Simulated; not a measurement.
# Y on Nb(100): change of the work function

Wanted: Δφ(θ) for Y/Nb(100), starting from the top site.

Calculated with an electronic-structure code; plane-wave DFT, PBE, built-in PAW.

## 1. Starting point

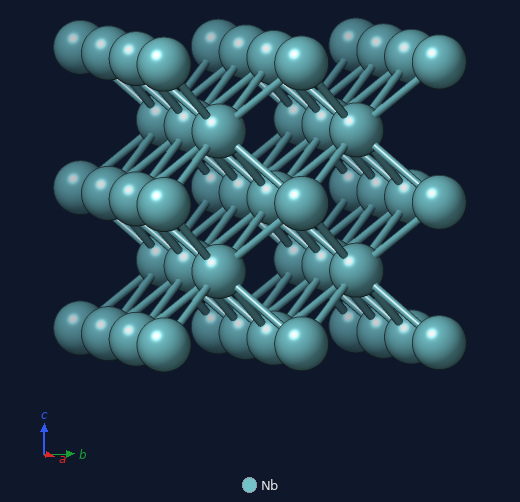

Start, viewed from the side, with the c axis up; niobium teal. 3×2×1 cells are drawn. Some periodic images of atoms are drawn too.

The cell holds 5 atoms: 5 Nb. Its edges and angles: a = 3.300 Å, b = 3.300 Å, c = 24.600 Å, α = 90.0°, β = 90.0°, γ = 90.0°. Vacuum lies along c.

## 2. The clean slab

The bare slab comes first, as the zero from which every change is counted. The two lowest layers are held at bulk places and the upper ones relax. The dipole correction removes the false field that a one-sided slab makes across the periodic vacuum, so each face gets a flat vacuum level of its own.

File input.yaml:

```yaml
crystal:
  lattice:
    - [3.3, 0.0, 0.0]
    - [0.0, 3.3, 0.0]
    - [0.0, 0.0, 24.6]
  atoms:
    - { symbol: Nb, position: [0.0, 0.0, 0.3658536585] }
    - { symbol: Nb, position: [0.5, 0.5, 0.4329268293] }
    - { symbol: Nb, position: [0.0, 0.0, 0.5] }
    - { symbol: Nb, position: [0.5, 0.5, 0.5670731707] }
    - { symbol: Nb, position: [0.0, 0.0, 0.6341463415] }
kpoints:
  mp_grid: { grid: [9, 9, 1] }
hamiltonian:
  xc: pbe
scf:
  occupations: { method: fermi_dirac, width: 0.1 }
  convergence: { dr2_threshold: 1.0e-08 }
efield:
  axis: 3
  dipole_correction: true
  ramp_position: 0.97
  ramp_width: 0.06
relax:
  f_tol: 0.02
  max_steps: 60
  constraints: [{ sites: [0, 1] }]
output:
  write_potential: true
  write_density: true
  volumetric_format: npy
```

Run with:

```bash
> dft run input.yaml --threads 4 --pin off --max-ram 12288MiB --backend cpu --events-out ev --progress --plain --runs-dir out
```

Numbers of over 12 decimals in the logs are rounded to 6 here.

The log of the run:

```text
Engine: dft, x86_64-unknown-linux-gnu
Pseudopotentials: kind: paw
Pseudopotential: Nb, paw, valence charge 13, recommended cutoff 420 eV (normal), Nb.paw
Functional definition: PBE
  parameter kappa = 0.804
  parameter beta = 0.066725
  exchange = pbe_x(kappa = kappa, mu = beta*pi^2/3)
  correlation = pbe_c(beta = beta)
Crystal: 5 atoms, lattice volume = 267.894 Å³
Basis set: ecut = 420 eV, 5307 PW (Γ), exchange–correlation on 48×48×360 points (8 copies of the dense FFT grid, shifted against one another)
Bands: 39, of which v1, the nominal top of the filled ones, is band 33 counted from 1 (32 counted from 0)
Symmetry: 8 space group operations
k-points: 15 of 81
Non-local potential: Nb, projectors of the file, l = 0: 3, l = 1: 2, l = 2: 2, l = 3: 1
PAW form: soft (Blöchl's): semilocal exchange-correlation on the pseudo side does not see the compensation charge
PAW one-centre angular grid: Nb, 590 points (default); XC on 64 Gauss nodes
Initial density: superposition of atomic densities (neutral atoms: chi_scale 0, normalization atom), corrected by the library's trained network
Initial wavefunctions: pseudopotential atomic-orbital guess
Functional: x = pbe(κ = 0.804, μ = 0.219515), c = pbe(β = 0.066725)
SCF iter   1: F=—  HF=-22758.152780 eV  |F-HF|=—  |Δ(HF+E_count)|=         —  Δρ=8.16e-3  dr2=2.43e0  ethr=1.77e-3  p=0.000 e·Å  D=1.73e-13 V/Å  ΔV_dip=-0.00 eV  dr2_dipole=4.41e-9  V_vac-E_F(+/−)=3.96/3.96 eV  ⟨swp⟩=8.3  Hψ=2741  notcnv=0
efield: sawtooth ramp at fractional position 0.9700 (set: `efield.ramp_position`, or a place that a band, a saddle search or an elastic batch's reference lends), width 0.0600; the density the first Hamiltonian is built on has a dipole p = 0.000 e·Å; the dipole correction subtracts the counter field D = 1.73e-13 V/Å, which shifts the + side's vacuum level by -0.00 eV against the − side's; the planar-averaged density in the ramp window peaks in size at 1.6e-5 e/Å³
preconditioner: auto → LDOS  [metal: Δε(μ)=0.044 eV  Ē_g=2.893 eV  σ=0.100 eV  W_gap=0.11  n_scr=44 (ndim 8)  ℏωp=11.3 eV  f_vac=0.572  D(μ)=6.76/eV (n_scr^D=44)  β→1.0]
SCF iter   2: F=—  HF=-22758.080945 eV  |F-HF|=—  |Δ(HF+E_count)|=   7.18e-2  Δρ=4.47e-3  dr2=5.41e-1  ethr=1.77e-3  p=0.000 e·Å  D=1.84e-5 V/Å  ΔV_dip=-0.00 eV  dr2_dipole=1.07e-7  V_vac-E_F(+/−)=3.64/3.64 eV  ⟨swp⟩=2.4  Hψ=781  notcnv=0
SCF iter   3: F=—  HF=-22758.065192 eV  |F-HF|=—  |Δ(HF+E_count)|=   1.58e-2  Δρ=6.61e-4  dr2=3.40e-3  ethr=8.33e-4  p=0.000 e·Å  D=5.45e-6 V/Å  ΔV_dip=-0.00 eV  dr2_dipole=2.21e-9  V_vac-E_F(+/−)=3.72/3.72 eV  ⟨swp⟩=1.9  Hψ=673  notcnv=0
SCF iter   4: F=—  HF=-22758.066339 eV  |F-HF|=—  |Δ(HF+E_count)|=   1.15e-3  Δρ=2.80e-4  dr2=4.79e-4  ethr=5.23e-6  p=0.000 e·Å  D=3.44e-6 V/Å  ΔV_dip=-0.00 eV  dr2_dipole=6.19e-10  V_vac-E_F(+/−)=3.70/3.70 eV  ⟨swp⟩=2.3  Hψ=806  notcnv=0
SCF iter   5: F=—  HF=-22758.066349 eV  |F-HF|=—  |Δ(HF+E_count)|=   1.01e-5  Δρ=1.13e-4  dr2=7.09e-5  ethr=7.37e-7  p=0.000 e·Å  D=1.20e-6 V/Å  ΔV_dip=-0.00 eV  dr2_dipole=5.13e-11  V_vac-E_F(+/−)=3.71/3.71 eV  ⟨swp⟩=2.1  Hψ=833  notcnv=0
SCF iter   6: F=—  HF=-22758.066326 eV  |F-HF|=—  |Δ(HF+E_count)|=   2.31e-5  Δρ=2.79e-5  dr2=1.36e-5  ethr=1.09e-7  p=0.000 e·Å  D=5.80e-7 V/Å  ΔV_dip=-0.00 eV  dr2_dipole=1.32e-14  V_vac-E_F(+/−)=3.71/3.71 eV  ⟨swp⟩=2.3  Hψ=795  notcnv=0
SCF iter   7: F=—  HF=-22758.066329 eV  |F-HF|=—  |Δ(HF+E_count)|=   2.44e-6  Δρ=1.33e-5  dr2=1.61e-6  ethr=2.09e-8  p=0.000 e·Å  D=1.14e-7 V/Å  ΔV_dip=-0.00 eV  dr2_dipole=1.37e-13  V_vac-E_F(+/−)=3.72/3.72 eV  ⟨swp⟩=2.1  Hψ=739  notcnv=0
SCF iter   8: F=—  HF=-22758.066415 eV  |F-HF|=—  |Δ(HF+E_count)|=   8.64e-5  Δρ=4.05e-6  dr2=1.79e-7  ethr=2.47e-9  p=0.000 e·Å  D=3.98e-8 V/Å  ΔV_dip=-0.00 eV  dr2_dipole=8.39e-14  V_vac-E_F(+/−)=3.72/3.72 eV  ⟨swp⟩=2.0  Hψ=796  notcnv=0
SCF iter   9: F=—  HF=-22758.066415 eV  |F-HF|=—  |Δ(HF+E_count)|=   4.73e-8  Δρ=1.81e-6  dr2=3.24e-8  ethr=2.75e-10  p=0.000 e·Å  D=8.07e-9 V/Å  ΔV_dip=-0.00 eV  dr2_dipole=4.25e-15  V_vac-E_F(+/−)=3.72/3.72 eV  ⟨swp⟩=2.5  Hψ=1062  notcnv=0
SCF iter  10: F=-22758.066415 eV  HF=-22758.066415 eV  |F-HF|=6.98e-10  |Δ(HF+E_count)|=   7.76e-9  Δρ=4.57e-7  dr2=9.35e-10  ethr=1.54e-11  p=0.000 e·Å  D=1.58e-9 V/Å  ΔV_dip=-0.00 eV  dr2_dipole=7.85e-15  V_vac-E_F(+/−)=3.72/3.72 eV  ⟨swp⟩=9.4  Hψ=4143  notcnv=0
SCF 1 converged in 10 iterations: F = -22758.066415 eV  dr2 = 9.35e-10
  greatest PAW one-centre occupation: 0.998 electrons in one spin orbital (limit 2), on the Nb atom at site 1 (counted from 0), in its partial waves of l = 0
relax step   1: F+E_penalty+E_count = -22758.06641517 eV  Δ(F+E_penalty+E_count) = +0.000e0 eV  max|allowed force component| = 1.217e0 eV/Å  Δτ_max = 0.0000 Å  (10 SCF iters, accepted)
Initial density: handed on by an earlier stage of this run
Initial wavefunctions: those handed on with the density
SCF iter   1: F=—  HF=-22758.313615 eV  |F-HF|=—  |Δ(HF+E_count)|=         —  Δρ=1.56e-2  dr2=4.91e0  ethr=3.10e-3  p=-0.000 e·Å  D=-9.35e-8 V/Å  ΔV_dip=0.00 eV  dr2_dipole=1.00e0  V_vac-E_F(+/−)=3.81/3.81 eV  ⟨swp⟩=5.9  Hψ=1586  notcnv=0
efield: sawtooth ramp at fractional position 0.9700 (set: `efield.ramp_position`, or a place that a band, a saddle search or an elastic batch's reference lends), width 0.0600; the density the first Hamiltonian is built on has a dipole p = -0.000 e·Å; the dipole correction subtracts the counter field D = -9.35e-8 V/Å, which shifts the + side's vacuum level by +0.00 eV against the − side's; the planar-averaged density in the ramp window peaks in size at 5.4e-7 e/Å³
preconditioner: auto → LDOS  [metal: Δε(μ)=0.044 eV  Ē_g=2.937 eV  σ=0.100 eV  W_gap=0.11  n_scr=44 (ndim 8)  ℏωp=11.3 eV  f_vac=0.575  D(μ)=6.37/eV (n_scr^D=44)  β→1.0]
SCF iter   2: F=—  HF=-22758.133613 eV  |F-HF|=—  |Δ(HF+E_count)|=   1.80e-1  Δρ=6.52e-3  dr2=4.63e-1  ethr=3.10e-3  p=0.006 e·Å  D=3.89e-3 V/Å  ΔV_dip=-0.10 eV  dr2_dipole=4.83e-2  V_vac-E_F(+/−)=3.68/3.77 eV  ⟨swp⟩=2.2  Hψ=885  notcnv=0
SCF iter   3: F=—  HF=-22758.107843 eV  |F-HF|=—  |Δ(HF+E_count)|=   2.58e-2  Δρ=2.65e-3  dr2=8.56e-2  ethr=7.12e-4  p=0.006 e·Å  D=4.06e-3 V/Å  ΔV_dip=-0.10 eV  dr2_dipole=6.34e-3  V_vac-E_F(+/−)=3.65/3.75 eV  ⟨swp⟩=2.1  Hψ=871  notcnv=0
SCF iter   4: F=—  HF=-22758.102278 eV  |F-HF|=—  |Δ(HF+E_count)|=   5.57e-3  Δρ=7.80e-4  dr2=4.87e-3  ethr=1.32e-4  p=0.007 e·Å  D=4.88e-3 V/Å  ΔV_dip=-0.12 eV  dr2_dipole=2.11e-4  V_vac-E_F(+/−)=3.61/3.73 eV  ⟨swp⟩=2.1  Hψ=731  notcnv=0
[...]
SCF iter   6: F=—  HF=-22758.195838 eV  |F-HF|=—  |Δ(HF+E_count)|=   9.78e-6  Δρ=3.78e-5  dr2=1.43e-5  ethr=1.33e-7  p=0.008 e·Å  D=5.66e-3 V/Å  ΔV_dip=-0.14 eV  dr2_dipole=3.12e-6  V_vac-E_F(+/−)=3.59/3.73 eV  ⟨swp⟩=2.1  Hψ=877  notcnv=0
SCF iter   7: F=—  HF=-22758.195836 eV  |F-HF|=—  |Δ(HF+E_count)|=   2.64e-6  Δρ=1.47e-5  dr2=2.15e-6  ethr=2.20e-8  p=0.008 e·Å  D=5.32e-3 V/Å  ΔV_dip=-0.13 eV  dr2_dipole=2.03e-7  V_vac-E_F(+/−)=3.60/3.73 eV  ⟨swp⟩=2.1  Hψ=976  notcnv=0
SCF iter   8: F=—  HF=-22758.195919 eV  |F-HF|=—  |Δ(HF+E_count)|=   8.27e-5  Δρ=4.10e-6  dr2=1.16e-7  ethr=3.30e-9  p=0.008 e·Å  D=5.24e-3 V/Å  ΔV_dip=-0.13 eV  dr2_dipole=1.78e-9  V_vac-E_F(+/−)=3.60/3.73 eV  ⟨swp⟩=2.1  Hψ=853  notcnv=0
SCF iter   9: F=—  HF=-22758.195919 eV  |F-HF|=—  |Δ(HF+E_count)|=   7.28e-8  Δρ=1.39e-6  dr2=1.13e-8  ethr=1.54e-11  p=0.008 e·Å  D=5.20e-3 V/Å  ΔV_dip=-0.13 eV  dr2_dipole=1.70e-10  V_vac-E_F(+/−)=3.60/3.73 eV  ⟨swp⟩=10.6  Hψ=4511  notcnv=0
SCF iter  10: F=-22758.195919 eV  HF=-22758.195919 eV  |F-HF|=9.42e-10  |Δ(HF+E_count)|=   7.45e-9  Δρ=3.88e-7  dr2=1.05e-9  ethr=1.54e-11  p=0.008 e·Å  D=5.20e-3 V/Å  ΔV_dip=-0.13 eV  dr2_dipole=2.27e-10  V_vac-E_F(+/−)=3.60/3.73 eV  ⟨swp⟩=9.3  Hψ=3938  notcnv=0
SCF 3 converged in 10 iterations: F = -22758.195919 eV  dr2 = 1.05e-9
relax step   3: F+E_penalty+E_count = -22758.19591868 eV  Δ(F+E_penalty+E_count) = -9.429e-2 eV  max|allowed force component| = 1.269e-1 eV/Å  Δτ_max = 0.1441 Å  (10 SCF iters, accepted)
[...]
relax step   4: F+E_penalty+E_count = -22758.19708954 eV  Δ(F+E_penalty+E_count) = -1.171e-3 eV  max|allowed force component| = 6.700e-2 eV/Å  Δτ_max = 0.0469 Å  (9 SCF iters, accepted)
SCF iter   1: F=—  HF=-22758.199587 eV  |F-HF|=—  |Δ(HF+E_count)|=         —  Δρ=1.62e-3  dr2=5.08e-2  ethr=1.11e-3  p=0.008 e·Å  D=5.28e-3 V/Å  ΔV_dip=-0.13 eV  dr2_dipole=7.96e-3  V_vac-E_F(+/−)=3.60/3.73 eV  ⟨swp⟩=2.0  Hψ=866  notcnv=0
efield: sawtooth ramp at fractional position 0.9700 (set: `efield.ramp_position`, or a place that a band, a saddle search or an elastic batch's reference lends), width 0.0600; the density the first Hamiltonian is built on has a dipole p = 0.008 e·Å; the dipole correction subtracts the counter field D = 5.28e-3 V/Å, which shifts the + side's vacuum level by -0.13 eV against the − side's; the planar-averaged density in the ramp window peaks in size at 5.2e-7 e/Å³
preconditioner: auto → LDOS  [metal: Δε(μ)=0.025 eV  Ē_g=2.897 eV  σ=0.100 eV  W_gap=0.06  n_scr=44 (ndim 8)  ℏωp=11.3 eV  f_vac=0.575  D(μ)=6.33/eV (n_scr^D=44)  β→1.0]
SCF iter   2: F=—  HF=-22758.198168 eV  |F-HF|=—  |Δ(HF+E_count)|=   1.42e-3  Δρ=6.36e-4  dr2=7.18e-3  ethr=7.81e-5  p=0.009 e·Å  D=6.16e-3 V/Å  ΔV_dip=-0.15 eV  dr2_dipole=1.16e-4  V_vac-E_F(+/−)=3.58/3.73 eV  ⟨swp⟩=1.0  Hψ=705  notcnv=0
SCF iter   3: F=—  HF=-22758.197946 eV  |F-HF|=—  |Δ(HF+E_count)|=   2.23e-4  Δρ=2.00e-4  dr2=7.62e-4  ethr=1.11e-5  p=0.008 e·Å  D=5.62e-3 V/Å  ΔV_dip=-0.14 eV  dr2_dipole=8.63e-5  V_vac-E_F(+/−)=3.59/3.73 eV  ⟨swp⟩=2.0  Hψ=697  notcnv=0
SCF iter   4: F=—  HF=-22758.197910 eV  |F-HF|=—  |Δ(HF+E_count)|=   3.62e-5  Δρ=4.10e-5  dr2=1.03e-5  ethr=1.17e-6  p=0.008 e·Å  D=5.58e-3 V/Å  ΔV_dip=-0.14 eV  dr2_dipole=3.20e-7  V_vac-E_F(+/−)=3.59/3.73 eV  ⟨swp⟩=2.0  Hψ=784  notcnv=0
SCF iter   5: F=—  HF=-22758.197897 eV  |F-HF|=—  |Δ(HF+E_count)|=   1.21e-5  Δρ=1.16e-5  dr2=1.01e-6  ethr=1.59e-8  p=0.008 e·Å  D=5.50e-3 V/Å  ΔV_dip=-0.14 eV  dr2_dipole=1.99e-10  V_vac-E_F(+/−)=3.59/3.73 eV  ⟨swp⟩=3.3  Hψ=1054  notcnv=0
SCF iter   6: F=—  HF=-22758.197976 eV  |F-HF|=—  |Δ(HF+E_count)|=   7.85e-5  Δρ=5.53e-6  dr2=2.19e-7  ethr=1.56e-9  p=0.008 e·Å  D=5.43e-3 V/Å  ΔV_dip=-0.13 eV  dr2_dipole=7.71e-8  V_vac-E_F(+/−)=3.59/3.73 eV  ⟨swp⟩=2.3  Hψ=945  notcnv=0
SCF iter   7: F=—  HF=-22758.197976 eV  |F-HF|=—  |Δ(HF+E_count)|=   2.88e-8  Δρ=2.36e-6  dr2=3.65e-8  ethr=3.36e-10  p=0.008 e·Å  D=5.39e-3 V/Å  ΔV_dip=-0.13 eV  dr2_dipole=2.73e-9  V_vac-E_F(+/−)=3.60/3.73 eV  ⟨swp⟩=2.1  Hψ=839  notcnv=0
SCF iter   8: F=-22758.197976 eV  HF=-22758.197976 eV  |F-HF|=4.07e-9  |Δ(HF+E_count)|=   1.22e-8  Δρ=7.50e-7  dr2=7.64e-9  ethr=1.54e-11  p=0.008 e·Å  D=5.37e-3 V/Å  ΔV_dip=-0.13 eV  dr2_dipole=9.61e-11  V_vac-E_F(+/−)=3.60/3.73 eV  ⟨swp⟩=10.0  Hψ=4178  notcnv=0
SCF 5 converged in 8 iterations: F = -22758.197976 eV  dr2 = 7.64e-9
relax step   5: F+E_penalty+E_count = -22758.19797595 eV  Δ(F+E_penalty+E_count) = -8.864e-4 eV  max|allowed force component| = 5.359e-3 eV/Å  Δτ_max = 0.0206 Å  (8 SCF iters, accepted)
NSCF: frozen V_eff on 15 k-points
the band table was solved once a step of the walk had ended and its energy, with any forces and stress, was formed, with the checks that follow a solve (2569 applications of the Hamiltonian). They found nothing against the state; the energy, forces and stress were not computed again (output.eigenvalues in the input reference)
WARN: The output density's exchange-correlation potential varies sharply where the density is thin. Do not read a vacuum level from v_tot or v_xc, or from such a field of the output density. On a cell that repeats whose density bears no net charge and no dipole along the vacuum's axis use v_es (v_loc + v_h of the components); under efield.dipole_correction with no amplitude use v_es + v_field, which holds any externa [...]
SCF converged after 8 iterations
Free energy (F): -22758.197976 eV
Harris-Foulkes:  -22758.197976 eV  (|F-HF|=4.07e-9)
Internal energy: -22757.985133 eV  (E = F + TS)
E sigma→0 (E₀):  -22758.091555 eV
Entropy (-TS):   -0.212843 eV (-42.569 meV/atom)
Fermi energy:    3.748563 eV
Dipole field:    D = 0.005361 V/Å  (p = 0.007936 e·Å, saw-weighted, corrected)
Work function:   Φ+ = 3.5958 eV   Φ− = 3.7277 eV
Levels:          The Fermi level and band energies are counted from a zero that moves with the ramp; work functions are not
--- Per-component energies (eV) ---
  E_band       = -1265.425102
  E_kinetic    = 1967.240501
  E_local      = -68553.978579  (includes V_loc(G=0)·N_el)
  E_nonlocal   = 602.156355
  E_hartree    = 33158.375149
  E_xc         = -873.277406
  E_vxc        = -1058.715173  (∫ρ·V_xc dr)
  E_paw        = -15367.538689  (= ΣΔE_a)
  E_vpaw       = -538.901798  (= ΣTr[D̂ρ^β])
  E_aug_tail   = 0.000035  (compensation charges beyond the density's cutoff)
  E_efield     = 0.000021  (sawtooth field / dipole correction)
  E_vefield    = 0.008334  (∫n·V_field dr)
  E_ewald      = 26309.037479
  E_smearing   = -0.212843  (= −TS)
  E_closure    = -0.000000  (closes the sum)
  Σ components = -22758.197976   (vs F -22758.197976, Δ=0.00e0)
--- Forces (eV/Å), atoms counted from 1 ---
  atom   1  Nb     0.00000000     0.00000000     1.26458882
  atom   2  Nb     0.00000000     0.00000000    -1.26311010
  atom   3  Nb     0.00000000     0.00000000     0.00529088
  atom   4  Nb    -0.00000000     0.00000000    -0.00139611
  atom   5  Nb    -0.00000000     0.00000000    -0.00535924
  max |Σ_I F_I| component: 1.43e-5 eV/Å
--- Band table (eV; the first three rows and the last of 15) ---
  k-point 0: bands = [... 29 lower, 3.9219, 3.9219, 3.9244, 3.9792, 4.1223, 4.1223, 4.5549, 4.6194, ... 2 higher]
  k-point 1: bands = [... 29 lower, 3.4975, 3.6550, 3.7824, 3.9268, 4.1090, 4.2711, 4.3199, 4.6018, ... 2 higher]
  k-point 2: bands = [... 29 lower, 3.0734, 3.1467, 3.5648, 3.7063, 3.9830, 4.0134, 4.8220, 5.1360, ... 2 higher]
  k-point 14: bands = [... 29 lower, 2.7110, 2.7228, 3.7009, 3.8106, 5.5898, 5.6032, 5.8604, 5.9061, ... 2 higher]
--- Relaxed structure (5 steps of the walk, 5 accepted, 0 SCFs on fresh bases) ---
  F+E_penalty+E_count = -22758.19797595 eV   max|allowed force component| = 5.359e-3 eV/Å
  atoms:
    - { symbol: Nb, position: [0.0, 0.0, 0.365854] }
    - { symbol: Nb, position: [0.5, 0.5, 0.432927] }
    - { symbol: Nb, position: [0, 0.0, 0.499977] }
    - { symbol: Nb, position: [0.5, 0.5, 0.568878] }
    - { symbol: Nb, position: [0, 0.0, 0.627528] }
```

Elapsed: 9.5 s, on 4 threads of Intel Xeon Gold 6455B (Sapphire Rapids), shared host; peak memory 0.68 GiB; 36 s of CPU time.

Step by step:

| step | energy less that of the first step (eV) | largest force component (eV/Å) |
| --- | --- | --- |
| 1 | 0.0000 | 1.2171 |
| 2 | -0.0352 | 1.3788 |
| 3 | -0.1295 | 0.1269 |
| 4 | -0.1307 | 0.0670 |
| 5 | -0.1316 | 0.0054 |

Forces are held to the 8 operations that the run works with; a distortion that breaks them can't arise in this run.

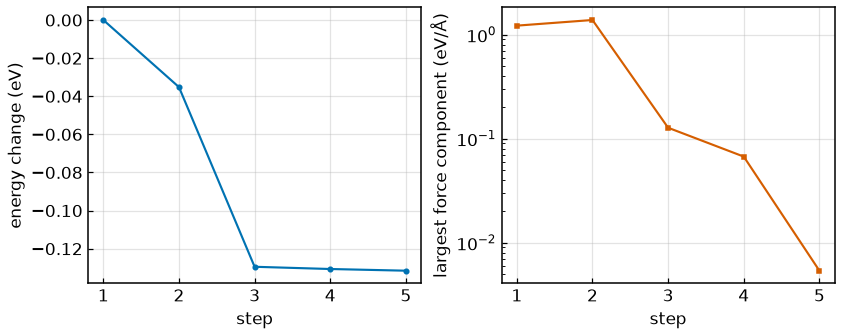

Energy and largest force along the relaxation.

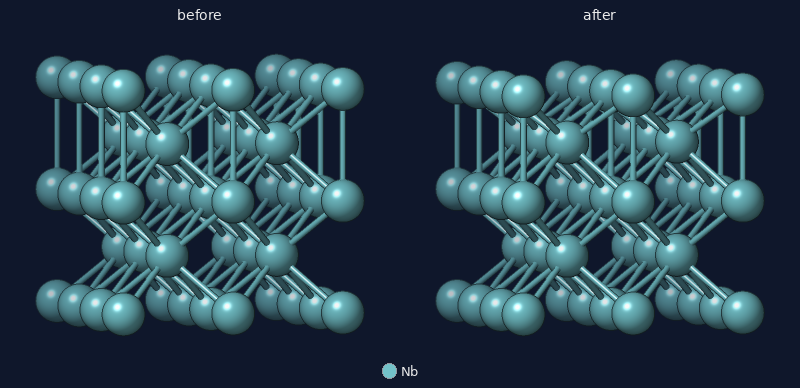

The structure before and after the relaxation, drawn at the same scale.

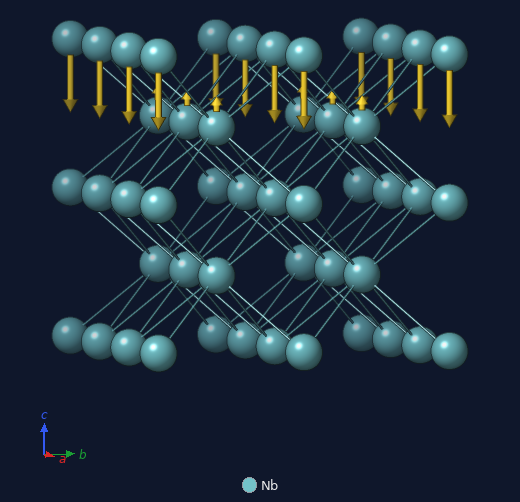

Displacements in the relaxation, exaggerated; the longest in the cell stands for 0.16 Å. 3×2×1 cells are drawn. Some periodic images of atoms are drawn too.

The atoms that moved most (Å):

| atom | dx | dy | dz | length |
| --- | --- | --- | --- | --- |
| Nb5 | 0.000 | 0.000 | -0.163 | 0.163 |
| Nb4 | 0.000 | 0.000 | 0.044 | 0.044 |

The relaxed structure:

```xyz
5
Lattice="3.3000 0.0000 0.0000 0.0000 3.3000 0.0000 0.0000 0.0000 24.6000" Properties=species:S:1:pos:R:3
Nb    0.0000    0.0000    9.0000
Nb    1.6500    1.6500   10.6500
Nb    0.0000    0.0000   12.2994
Nb    1.6500    1.6500   13.9944
Nb    0.0000    0.0000   15.4372
```

This step gave:

- energy at zero smearing: -22758.0916 eV
- work function, upper face: 3.596 eV
- work function, lower face: 3.728 eV
- dipole along the normal: 0.007936 e·Å
- step between the vacuum levels: -0.1319 eV

Running mean over 1.65 Å of the planar mean; the ramp of the sawtooth is left out. Table of electron's electrostatic potential energy less the Fermi level by z:

| z (Å) | electron's electrostatic potential energy less the Fermi level (eV) |
| --- | --- |
| 4 | 3.73 |
| 6 | 3.62 |
| 8 | -2.82 |
| 10 | -11.0 |
| 12 | -11.1 |
| 14 | -11.6 |
| 16 | -7.36 |
| 18 | 3.35 |
| 20 | 3.59 |

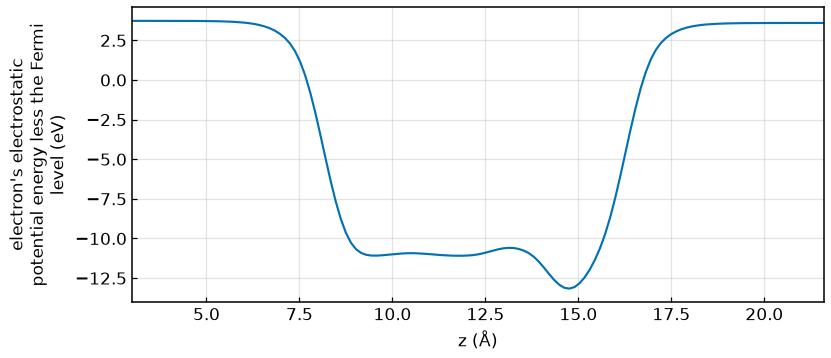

Electron's electrostatic potential energy less the Fermi level against z.

The relaxation took 5 steps and lowered the energy by 0.13 eV; the largest force on the free atoms ends at 0.0054 eV/Å.

The work function of the upper face is 3.60 eV.

(Continued in part 2 of 5.)

[Logs are printed without paths, hosts, clocks, repeated set-up lines and the standing remarks that a program may print on its own settings, such as how far it seeks lower states.]

[Hosts, paths, dates, database ids (printed as entryN), source tags and the programs' standing remarks are cut or masked in the printed files.]

[Maps of the electrostatic potential energy from the program leave out the sawtooth potential of an applied field or a dipole correction, so their vacuum need not be flat; planar profiles and work functions include it.]
